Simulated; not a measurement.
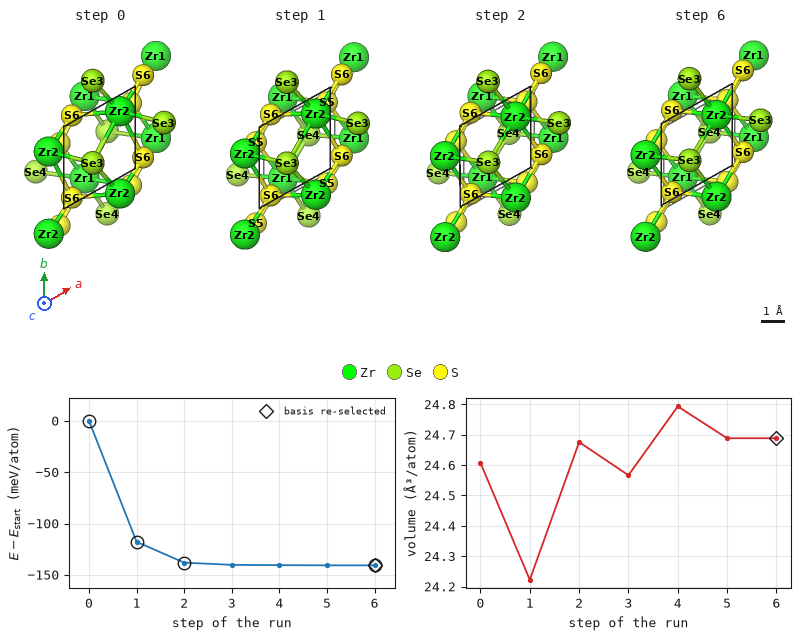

Frames of a relaxation of a crystal of ZrSeS (built on the YOF-166 type type), marked on the history of the run. A ball-and-stick model of the cell of the calculation, reduced to other axes, seen along the c axis. Lengths and directions refer to the drawn axes.

Case: shaken.

Level of theory: DFT, PBEsol, plane waves, PAW.

Input file:
```yaml
crystal:
  lattice:
    - [2.0473814796, 1.1448151681, 12.4303163746]
    - [-1.6624613282, 1.1440628175, 12.3736963243]
    - [0.1918085209, -2.0670789204, 12.3831486352]
  atoms:
    - { symbol: Zr, position: [0.7718348796, 0.7771325793, 0.7086527749] }
    - { symbol: Zr, position: [0.1989290481, 0.3293502587, 0.2120241661] }
    - { symbol: Se, position: [0.6388527811, 0.6296429507, 0.5952828404] }
    - { symbol: Se, position: [0.3558929238, 0.36714417, 0.3921515839] }
    - { symbol: S, position: [0.174141421, 0.1327923705, 0.0583515768] }
    - { symbol: S, position: [0.9187061115, 0.8216698392, 0.8882226176] }
kpoints:
  mp_grid: { grid: [6, 6, 6] }
hamiltonian:
  xc: pbesol
scf:
  occupations: { method: fermi_dirac, width: 0.05 }
relax:
  f_tol: 0.01
  cell: {}
  max_steps: 120
```

Command:
```bash
dft run input.yaml --threads 2 --pin off --max-ram 2211MiB --backend cpu --events-out ev --progress --plain --runs-dir out
```

> Describe the path.

Over 5 accepted moves (6 points after the start) the energy falls by 141 meV per atom. Largest force component: 3.3 eV/Å at the start, 0.009 eV/Å at the end. Pressure: 2.88 GPa at the start and 0.00 GPa at the end. The SCF was repeated once at an unchanged geometry on a basis and grid sized afresh for the cell, which shifted the energy by less than 0.05 meV per atom at most. Zr2 moves most relative to the cell: 0.28 Å roughly along [−1 −3 0]. By element the largest moves are Zr 0.28 Å, Se 0.19 Å, S 0.18 Å. The drawn cell changes as follows: a 3.708 → 3.692 Å (−0.4 %), b 3.710 → 3.692 Å (−0.5 %), c 12.537 → 12.725 Å (+1.5 %), α 83.3° → 81.7°, β 81.8° → 81.9°; the volume changes by +0.3 %. Some distances before and after: Zr2–S6 2.216 → 2.543 Å, Zr1–Se4 2.954 → 2.684 Å, Zr2–Se3 2.431 → 2.684 Å, Zr2–S6 (another image) 2.780 → 2.542 Å. Among the angles between lasting bonds that change: Se3–Zr2–S6 77.4° → 89.9°, Se3–Zr2–S6 164.6° → 175.6°, Se3–Zr2–S6 166.0° → 175.6°. Within 0.06 Å the space group is P1 at the start and C2/m at the end; at a tighter tolerance it can be lower. Energy changes below include the shifts from bases selected anew. From step 0 to 1: Se4 moves most (0.19 Å), volume −1.6 %, energy −118 meV per atom. From step 1 to 2: Zr2 moves most (0.20 Å), volume +1.9 %, energy −20.3 meV per atom. From step 2 to 6: Se4 moves most (0.08 Å), energy −2.6 meV per atom.

| step | E − E(0), meV/atom | largest force component, eV/Å | pressure, GPa | volume, Å³/atom | note |
| --- | --- | --- | --- | --- | --- |
| 0 | 0.00 | 3.3081 | 2.88 | 24.608 |  |
| 1 | -117.87 | 0.6984 | 0.83 | 24.222 |  |
| 2 | -138.13 | 0.1944 | 0.75 | 24.676 |  |
| 3 | -140.28 | 0.1334 | 0.06 | 24.567 |  |
| 4 | -140.58 | 0.0489 | 0.04 | 24.793 |  |
| 5 | -140.76 | 0.0090 | 0.01 | 24.688 |  |
| 6 | -140.77 | 0.0090 | 0.00 | 24.688 | same geometry, new basis |

Limits of the set-up: without a dispersion correction the spacing of layers or molecules that only dispersion holds together is unreliable.

Run time: the PBEsol relaxation behind this (6 atoms in its input) took 2.9 min of wall time on 2 threads of Arm Neoverse V2, with a peak memory of 0.75 GiB. The host was shared with other jobs. The program was a development build.
